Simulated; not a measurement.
# Energy of TiSi along an even scaling of the cell

System: TiSi (F-43m, 2 atoms in the cell).
Method: DFT PBEsol, scalar-relativistic, plane waves, PAW, spin-polarised.

The 5 runs differ only in the geometry, by an even scaling of the cell at fixed fractional positions. The structure was built on a prototype by a generator; it need not be a known phase.

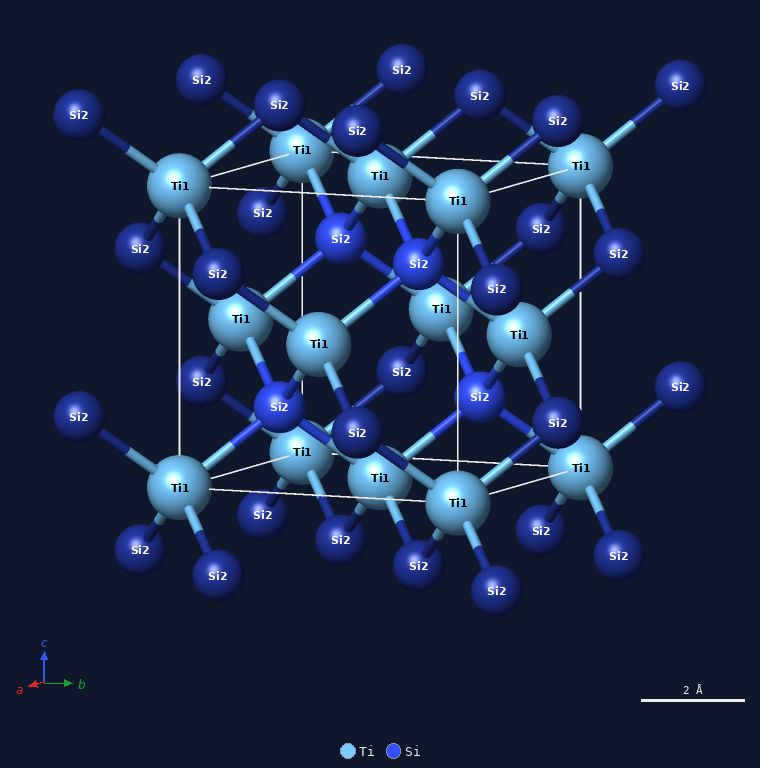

Figure 1. The structure of run 3 (ball-and-stick view of the cell 4 times as large as that of the calculation, set on its symmetry axes, seen slightly off an axis; neighbours outside the cell are drawn fainter; atoms are numbered from 1 in the order of the input). An atom can appear more than once, as a periodic image.

**Input of run 3**
```yaml
crystal:
  lattice:
    - [0.0, 2.9699512375, 2.9699512375]
    - [2.9699512375, 0.0, 2.9699512375]
    - [2.9699512375, 2.9699512375, 0.0]
  atoms:
    - { symbol: Ti, position: [0.0, 0.0, 0.0], spin: 2.5 }
    - { symbol: Si, position: [0.25, 0.25, 0.25] }
basis:
  ecutwfc: 420
kpoints:
  mp_grid: { grid: [12, 12, 12] }
hamiltonian:
  xc: pbesol
scf:
  occupations: { method: gaussian, width: 0.1 }
  lower_state_search: "off"
output:
  forces: true
  stress: true
  eigenvalues: true
  populations: true
magnetization:
  spin_polarized: true
```

Command:
```bash
dft run input.yaml --threads 1 --pin off --max-ram 2560MiB --backend cpu --events-out ev --progress --plain --runs-dir out
```

Lattice vectors (Å) and fractional positions of run 3:
```
   0.000000    2.969951    2.969951
   2.969951    0.000000    2.969951
   2.969951    2.969951    0.000000
Ti  0.000000  0.000000  0.000000
Si  0.250000  0.250000  0.250000
```

Run 2 differs from it as follows:
```diff
-    - [0.0, 2.9699512375, 2.9699512375]
-    - [2.9699512375, 0.0, 2.9699512375]
-    - [2.9699512375, 2.9699512375, 0.0]
+    - [0.0, 2.9159401092, 2.9159401092]
+    - [2.9159401092, 0.0, 2.9159401092]
+    - [2.9159401092, 2.9159401092, 0.0]
```

**Results, with one run withheld**

```csv
run,volume per atom (Å³),"free energy per atom, from the lowest run given (meV)",pressure (GPa),gap on the mesh (eV)
1,23.390,0.00,0.04,0.04
2,24.793,?,?,?
3,26.197,57.13,−6.03,0.22
4,28.068,143.38,−8.58,0.28
5,30.407,284.97,−10.64,0.34
```

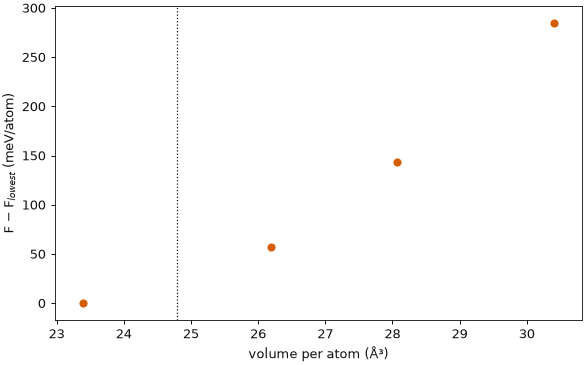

Figure 2. Free energy per atom of the runs given; the dotted line marks run 2.

What should run 2 give?

A quadratic polynomial in V^(−2/3) (the Birch–Murnaghan form), fitted to the 4 runs given, misses them by at most 0.20 meV per atom. With x = V^(−2/3) − 0.11164 Å⁻², it reads F = 81.963 − 15759 x + 7.574e+05 x² (meV per atom). At run 2 it gives 14.87 meV per atom, and the run itself gives 15.34. The slope of the fit gives a pressure −dF/dV of −3.40 GPa there, and the run prints −3.39 GPa. The fit has its minimum at 23.455 Å³ per atom, where V d²F/dV² gives 68.5 GPa: the bulk modulus at this level, since symmetry fixes the shape and the positions. The gap on the mesh goes, without turning, from 0.04 eV in run 1 to 0.34 eV in run 5; run 2 has 0.14 eV. These are gaps of this functional on this mesh, which can miss the band edges; they aren't the measured gap.

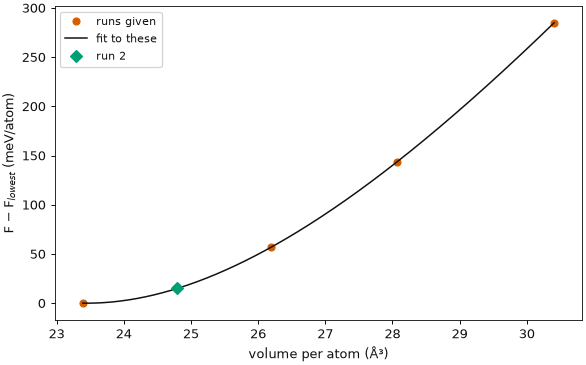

Figure 3. The fit and the withheld run.

**Output, shortened to warnings, some set-up lines, iterations and results (run 2)**
```
WARN: the starting moments were not kept: the SCF closed with an absolute magnetisation of 1.2e-6 μB, where they sum to 2.5 μB in size (1 site). That is at most 0.1 of that sum. Measured as dr2_m measures the in/out step, that magnetisation stands 1.3e-13 eV from none, at or under the dr2_threshold of 1.0e-7 eV: it is no larger than a step whose dr2_m would equal this threshold. The system may …
Basis set: ecut = 420 eV, 941 PW (Γ), exchange–correlation on 60×60×60 points (8 copies of the dense FFT grid, shifted against one another)
Symmetry: 24 space group operations
k-points: 72 of 1728 (time reversal used)
Initial density: superposition of atomic densities (chi_scale 0.1, normalization cell)
[...]
SCF iter   1: F=—  HF=-3093.438408 eV  |F-HF|=—  |Δ(HF+E_count)|=         —  Δρ=1.04e-1 (↑1.04e-1 ↓6.65e-2)  dr2=2.32e0  dr2_m=3.08e0  M=0.204 μB ∫|m|=0.605 μB  β_m=0.30  …
SCF iter   2: F=—  HF=-3093.557321 eV  |F-HF|=—  |Δ(HF+E_count)|=   1.19e-1  Δρ=5.95e-2 (↑5.95e-2 ↓5.56e-2)  dr2=4.19e-1  dr2_m=1.42e0  M=0.317 μB ∫|m|=0.622 μB  β_m=0.30  …
SCF iter   3: F=—  HF=-3093.725869 eV  |F-HF|=—  |Δ(HF+E_count)|=   1.69e-1  Δρ=4.44e-2 (↑4.16e-2 ↓4.44e-2)  dr2=1.76e-1  dr2_m=8.03e-1  M=0.246 μB ∫|m|=0.536 μB  β_m=0.30  …
SCF iter   4: F=—  HF=-3093.817685 eV  |F-HF|=—  |Δ(HF+E_count)|=   9.18e-2  Δρ=3.27e-2 (↑3.17e-2 ↓3.27e-2)  dr2=9.78e-3  dr2_m=4.68e-1  M=0.200 μB ∫|m|=0.447 μB  β_m=0.30  …
SCF iter   5: F=—  HF=-3093.890051 eV  |F-HF|=—  |Δ(HF+E_count)|=   7.24e-2  Δρ=2.67e-2 (↑2.67e-2 ↓2.48e-2)  dr2=5.94e-3  dr2_m=3.00e-1  M=0.105 μB ∫|m|=0.360 μB  β_m=0.30  …
[... 7 lines ...]
SCF iter  13: F=-3094.008231 eV  HF=-3094.008231 eV  |F-HF|=3.70e-9  |Δ(HF+E_count)|=   7.82e-7  Δρ=5.32e-6 (↑5.32e-6 ↓3.04e-6)  dr2=4.69e-8  dr2_m=2.61e-9  M=0.000 μB …
SCF iter  14: F=-3094.008231 eV  HF=-3094.008231 eV  |F-HF|=5.59e-11  |Δ(HF+E_count)|=   1.31e-8  Δρ=1.60e-6 (↑1.13e-6 ↓1.60e-6)  dr2=5.39e-9  dr2_m=2.88e-10  M=-0.000 μB …
SCF iter  15: F=-3094.008231 eV  HF=-3094.008231 eV  |F-HF|=5.55e-11  |Δ(HF+E_count)|=  9.63e-10  Δρ=3.04e-7 (↑3.04e-7 ↓2.80e-7)  dr2=7.12e-11  dr2_m=3.11e-11  M=-0.000 μB …
SCF iter  16: F=-3094.008231 eV  HF=-3094.008231 eV  |F-HF|=9.09e-13  |Δ(HF+E_count)|=  1.04e-10  Δρ=4.75e-8 (↑4.75e-8 ↓3.26e-8)  dr2=2.92e-12  dr2_m=2.68e-13  M=-0.000 μB …
SCF 1 converged in 16 iterations: F = -3094.008231 eV  dr2 = 2.92e-12
SCF converged after 16 iterations
Magnetization: -0.0000 μB (8.0000 up, 8.0000 down)
Absolute magnetization: 0.0000 μB (∫|ρ↑−ρ↓|, with the PAW one-centre terms)
Spin contamination: 0.0000 ħ² per cell (⟨S²⟩ above its minimum at these occupations)
Per-site moments (μB) at R_I (Å): [(-1.5868131994169326e-7, 1.0416772618234826), (2.8600355420411945e-7, 1.0416772618234826)]
Free energy (F): -3094.008231 eV
Harris-Foulkes:  -3094.008231 eV  (|F-HF|=9.09e-13)
Internal energy: -3094.007035 eV  (E = F + TS)
E sigma→0 (E₀):  -3094.007633 eV
Entropy (-TS):   -0.001197 eV (-0.598 meV/atom)
Fermi energy:    5.632206 eV
--- Per-component energies (eV) ---
  E_band       = -242.070393
  E_kinetic    = 307.921719
  E_local      = -1287.372240  (includes V_loc(G=0)·N_el)
  E_nonlocal   = 37.272598
  E_hartree    = 518.800820
  E_xc         = -148.788014
  E_vxc        = -164.808359  (∫ρ·V_xc dr)
  E_paw        = -1521.321027  (= ΣΔE_a)
  E_vpaw       = -172.685811  (= ΣTr[D̂ρ^β])
  E_aug_tail   = 0.000111  (compensation charges beyond the density's cutoff)
  E_ewald      = -1000.691947
  E_core_change = 0.170945  (= ΣΔE_core)
  E_smearing   = -0.001197  (= −TS)
  E_closure    = 0.000000  (closes the sum)
  Σ components = -3094.008231   (vs F -3094.008231, Δ=0.00e0)
--- Forces (eV/Å), atoms counted from 1 ---
  atom   1  Ti     0.00000000    -0.00000000     0.00000000
  atom   2  Si     0.00000000    -0.00000000     0.00000000
  max |Σ_I F_I| component: 4.81e-16 eV/Å
--- Stress (GPa, compression-positive) ---
       -3.393641       0.000000      -0.000000
       -0.000000      -3.393641       0.000000
       -0.000000       0.000000      -3.393641
  P = ⅓ Tr σ = -3.3936 GPa (-33.936 kbar)
--- Löwdin populations: 2 sites ---
  site symbol       q [e]    m [muB]
     0     Ti     11.1972    -0.0000
     1     Si      4.7400     0.0000
  spilling = 0.003923 (of n_electrons = 16.000000)
```

The program warns: starting moments were lost or changed.

Run times: 5 timed runs behind this (PBEsol single point; inputs of 2 atoms) took 16 to 41 s of wall time each (median 35 s), on one thread of Arm Neoverse V2 or Intel Xeon at 2.5 GHz (Skylake/Cascade Lake). The hosts were shared with other jobs. The program was a development build.
